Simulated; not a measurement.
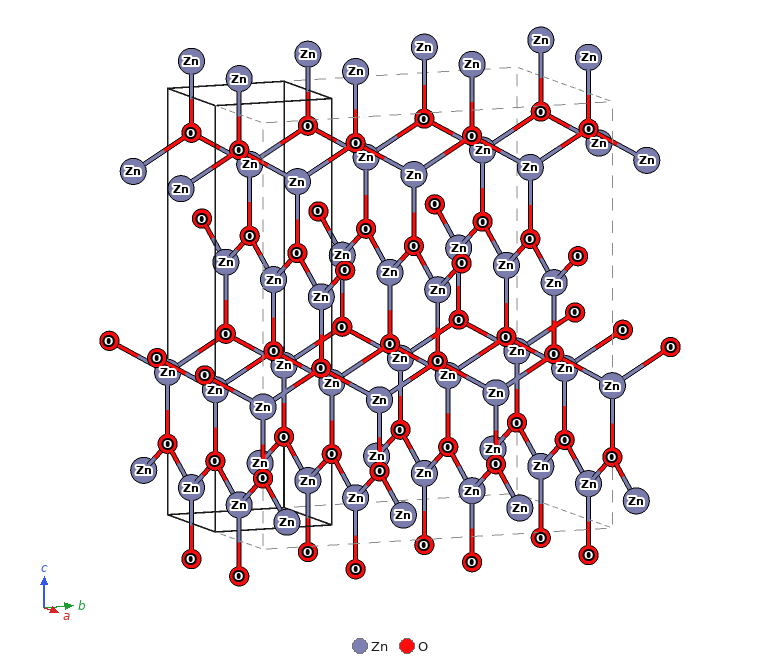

ZnO (space group I4_1md, No. 109). Coordinates: the end point of a relaxation with DFT PBE, scalar-relativistic, plane waves, PAW; the starting structure was generated, so it need not be a known form of this composition.

Bonds are taken as O–Zn below 2.1 Å. The graph is simplified in the usual way: terminal and isolated atoms are pruned, two-connected atoms become edges.

> What kind of net remains, and which atoms are its nodes?

A uninodal 3-connected, three-periodic net: Zn and O are 3-connected nodes.

> Name the underlying net.

It is the ths net, known from the silicon net of alpha-ThSi2.

> Is the net interpenetrated?

It is a single net, without interpenetration.

> Give the first eight terms of the coordination sequence (nodes one, two, three … edges away).

Zn and O: 3, 6, 12, 24, 38, 56, 77, 102.

The simplified net, drawn on the atoms' positions. Nodes are coloured by element. Edges to nodes outside the piece are drawn as stubs.

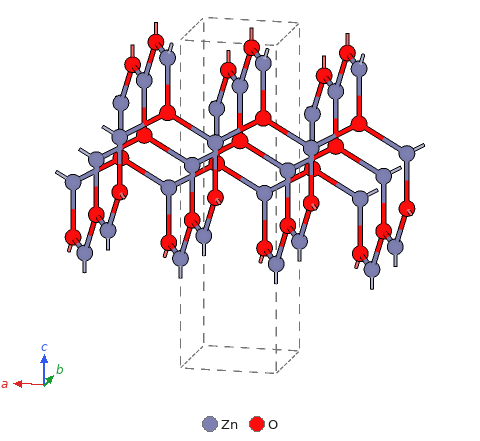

The PBE cell relaxation behind this (4 atoms in its input) took 92 s (wall time) on one thread of Intel Xeon Platinum 8488C (Sapphire Rapids), with a peak memory of 0.8 GiB. The host was shared, so the time is rough. The program was a development build.
